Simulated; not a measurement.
System: zincblende AgCl, space group F-43m (No. 216), 2 atoms in the primitive cell, relaxed with r2SCAN; unstrained, cubic a = 5.987 Å. The cell is strained along x with the other two lengths held; symmetry fixes the atoms. Points keep the names of the unstrained cell; those that the strain makes unlike carry their directions on the cubic axes x, y, z. Level of theory: PBE, built-in PAW set, no spin polarisation, no spin-orbit coupling, 8×8×8 k mesh, 420 eV cutoff, Fermi-Dirac smearing of 0.02 eV.

At 0 % the lowest conduction levels at the points plotted lie 1.25 eV (Γ), 3.74 eV (L), 4.80 eV (X [100]) and 4.80 eV (X [010]/[001]) above the valence top at Γ.

How does each level move from −3.12 % to +2.5 %?

Γ rises by 0.08 eV, L stays within 0.03 eV, X [100] rises by 0.18 eV and X [010]/[001] rises by 0.10 eV. Unstrained, the X points are equivalent. At −3.12 % the lowest conduction level is 4.68 eV at X [100] and 4.73 eV at X [010]/[001] above the valence top, a splitting of 0.04 eV, or 14 meV for each 1 % of strain on average. The lowest is the one at Γ, over the whole range, so among these points the gap stays direct.

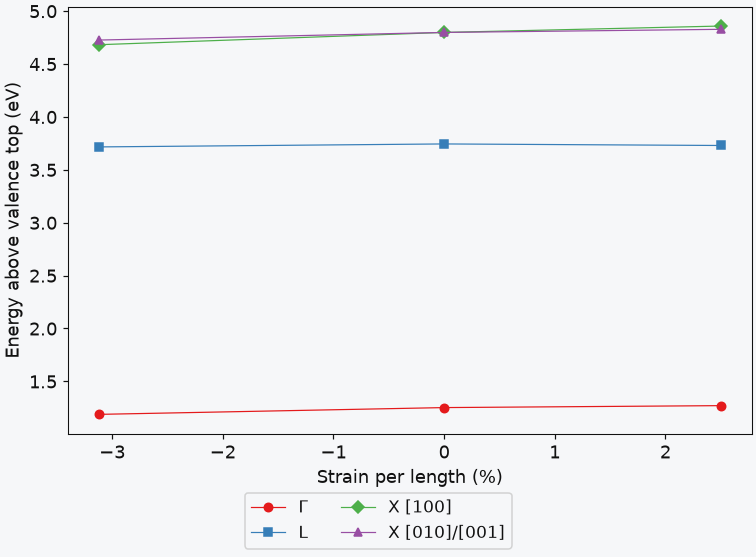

Lowest conduction level at each named k point, counted from the valence-band top at Γ.

```
 strain  Γ (eV)  L (eV)  X [100] (eV)  X [010]/[001] (eV)
−3.12 %    1.19    3.72          4.68                4.73
    0 %    1.25    3.74          4.80                4.80
 +2.5 %    1.27    3.73          4.86                4.83
```

The strain splits the threefold valence top at Γ, and levels count from its highest part. LDA, GGA and most meta-GGA functionals understate gaps. The usual form of AgCl is rocksalt.

Run times: 3 timed runs behind this (PBE single point; inputs of 2 atoms) needed 1.5 to 4.3 s of wall time each, on 2 to 4 threads (processor not recorded). Launch command of the longest: `dft run input.yaml --threads 4 --pin off --max-ram 3686MiB --backend cpu --events-out ev --progress --plain --runs-dir out`. The program was a development build.
